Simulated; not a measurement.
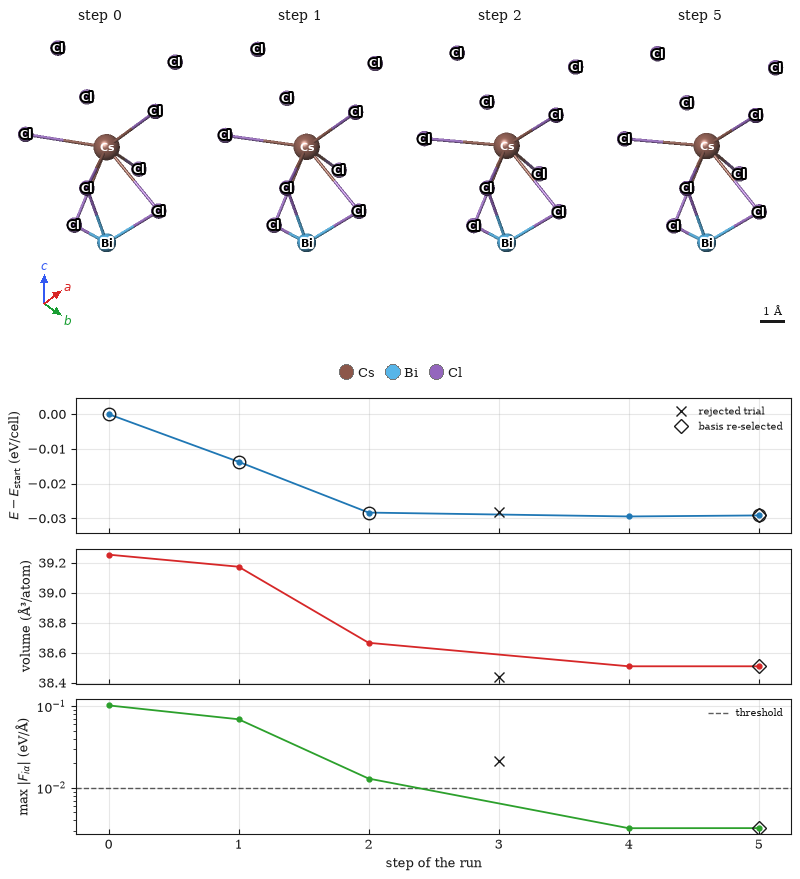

Frames of a relaxation of crystalline Cs3BiCl6 (built on the Na3YCl6-148 type type), marked on the history of the run. Style: ball-and-stick. Shown: the atoms within 5.0 Å of the atom that moves most (axes of the conventional cell (3 times the calculation's cell)), from a free direction. Lengths and directions refer to the drawn axes.

Computed with DFT, r2SCAN+rVV10, plane waves, PAW.

Input
```yaml
crystal:
  lattice:
    - [4.2152102458, 2.4336527701, 6.3775932112]
    - [-4.2152102458, 2.4336527701, 6.3775932112]
    - [0.0, -4.8673055402, 6.3775932112]
  atoms:
    - { symbol: Cs, position: [0.7710282261, 0.7710282261, 0.7710282261] }
    - { symbol: Cs, position: [0.5, 0.5, 0.5] }
    - { symbol: Cs, position: [0.2289717739, 0.2289717739, 0.2289717739] }
    - { symbol: Bi, position: [0.0, 0.0, 0.0] }
    - { symbol: Cl, position: [0.195660433, 0.6794047731, 0.8758356039] }
    - { symbol: Cl, position: [0.8758356039, 0.195660433, 0.6794047731] }
    - { symbol: Cl, position: [0.6794047731, 0.8758356039, 0.195660433] }
    - { symbol: Cl, position: [0.3205952269, 0.1241643961, 0.804339567] }
    - { symbol: Cl, position: [0.1241643961, 0.804339567, 0.3205952269] }
    - { symbol: Cl, position: [0.804339567, 0.3205952269, 0.1241643961] }
kpoints:
  mp_grid: { grid: [4, 4, 4] }
hamiltonian:
  xc: r2scan
  dispersion: rvv10
scf:
  occupations: { method: fermi_dirac, width: 0.03 }
relax:
  f_tol: 0.01
  cell: {}
  max_steps: 120
output:
  write_density: true
  write_potential: true
  elf: true
  volumetric_format: npy
```

Run as
```bash
dft run input.yaml --threads 4 --pin off --max-ram 4608MiB --backend cpu --events-out ev --progress --plain --runs-dir out
```

Q: What happens along the run?

A: After 3 accepted moves (5 points after the start) the energy has fallen by 29.1 meV per cell of the calculation. The largest force component goes from 0.1 to 0.0032 eV/Å. Pressure: 0.13 GPa at the start and −0.01 GPa at the end. The line search rejected the trial step at point 3 of the run, counted from 0. At 1 point the geometry stayed and the basis and grid were re-selected for the new cell (energy shift of 0.3 meV per cell of the calculation at most each time). The largest moves relative to the cell, 0.21 Å, are those of Cs1 and Cs3. Cs3 goes along +c. Largest moves by element: Cs 0.21 Å, Cl 0.03 Å. Bi stays in place. The drawn cell changes as follows: a = b 8.430 → 8.506 Å (+0.9 %), c 19.133 → 18.439 Å (−3.6 %); the volume changes by −1.9 %. Some distances before and after: Cs3–Cl10 3.553 → 3.633 Å, Cs3–Cl5 3.435 → 3.455 Å. Among the angles between lasting bonds that change: Cl5–Cs3–Cl9 135.0° → 130.2°, Cl5–Cs3–Cl8 77.0° → 73.4°, Cl5–Cs3–Cl10 78.3° → 75.2°. The space group stays R-3 (No. 148). Energy changes below include the shifts from bases selected anew. From step 0 to 1: Cs atoms move most (0.06 Å), volume −0.2 %, energy −13.7 meV per cell of the calculation. From step 1 to 2: Cs atoms move most (0.16 Å), volume −1.3 %, energy −14.6 meV per cell of the calculation. From step 2 to 5: volume −0.4 %, energy −0.8 meV per cell of the calculation.

| step | E − E(0), meV/atom | largest force component, eV/Å | pressure, GPa | volume, Å³/atom | note |
| --- | --- | --- | --- | --- | --- |
| 0 | 0.00 | 0.1024 | 0.13 | 39.254 |  |
| 1 | -1.37 | 0.0692 | 0.01 | 39.174 |  |
| 2 | -2.83 | 0.0130 | -0.05 | 38.667 |  |
| 3 | -2.83 | 0.0215 | -0.02 | 38.436 | rejected |
| 4 | -2.94 | 0.0032 | -0.01 | 38.510 |  |
| 5 | -2.91 | 0.0032 | -0.01 | 38.510 | same geometry, new basis |

Time and hardware: the r2SCAN+rVV10 relaxation behind this (10 atoms in its input) needed 4.4 min of wall time on 4 threads of Intel Xeon at 2.5 GHz (Skylake/Cascade Lake), with a peak memory of 2.7 GiB. The host was shared with other jobs. The program was a development build.
